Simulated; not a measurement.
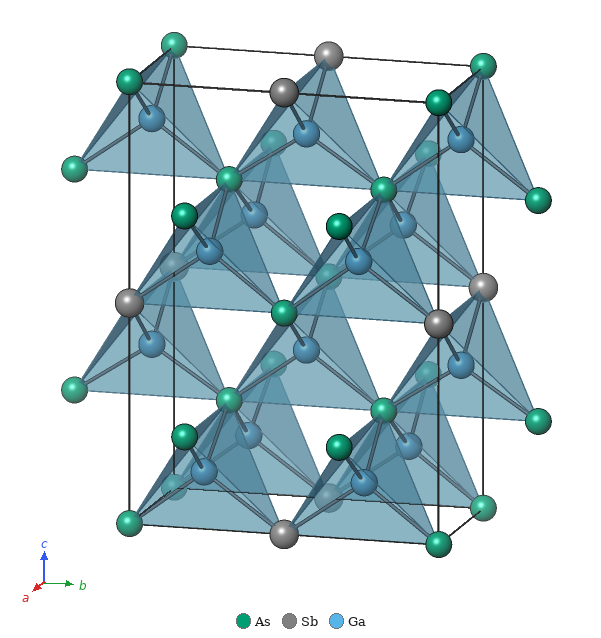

This polyhedral model is shown slightly off an axis. Lines trace the edges of the conventional unit cell. Some neighbours outside the box are added.

Ga4SbAs3, space group Amm2 (No. 38), a = 4.10 Å, b = 8.19 Å, c = 11.57 Å, α = 90.00°, β = 90.00°, γ = 90.00°.

Electronic-structure method: difference of finished runs, DFT, HSE06, plane waves, PAW. Parameters: E_cut = 420 eV.

**How large a gap does the method give, if there is one?**

A semiconductor at this level, with a gap of 0.54 eV.

Its origin is a structure type filled with these elements by a generator (whether the compound takes this form wasn't checked). Earlier steps of the study, as a rule a relaxation of our own, may have changed the cell and positions, so they can lie some per cent off the listed ones. A calculation with the program used it as input.
